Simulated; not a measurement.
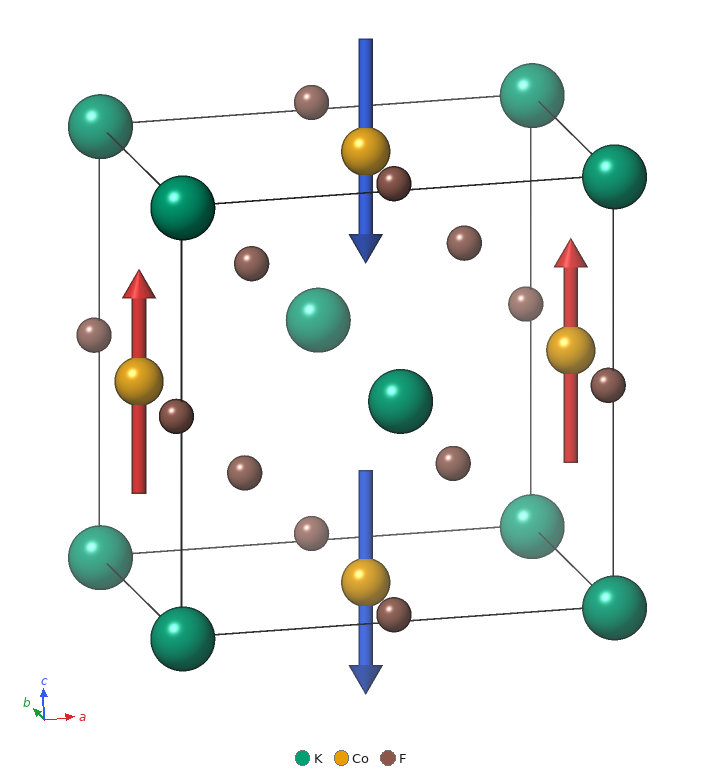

Spheres-only representation of a periodic structure, projected slightly off an axis. Lines trace the edges of the simulation cell. Arrows are the site magnetic moments above 0.25 μB (those induced on non-metal atoms are left out); longer means larger, and red and blue are up and down (without spin-orbit coupling the axis itself is arbitrary).

This is the lowest state found for KCoF$_{3}$. Level of theory and settings: DFT, PAW plane waves, r2SCAN, plane waves up to 500 eV, the zone sampled with 3×5×3 points, Fermi-Dirac smearing of 0.1 eV, collinear spins.

> What is the magnetic arrangement?

Antiferromagnetic (within this cell). Site moments: 1 Co +2.5 μB and 1 Co −2.5 μB. The net spin moment of the whole cell is 0.0 μB.

Provenance: a known structure type with the cell strained and the atoms shaken on purpose; not relaxed. It went into a calculation with the program.

Timing: the run behind this (10 atoms in its input) took 2.5 min of wall time on 2 threads (processor not recorded). The program was a development build.
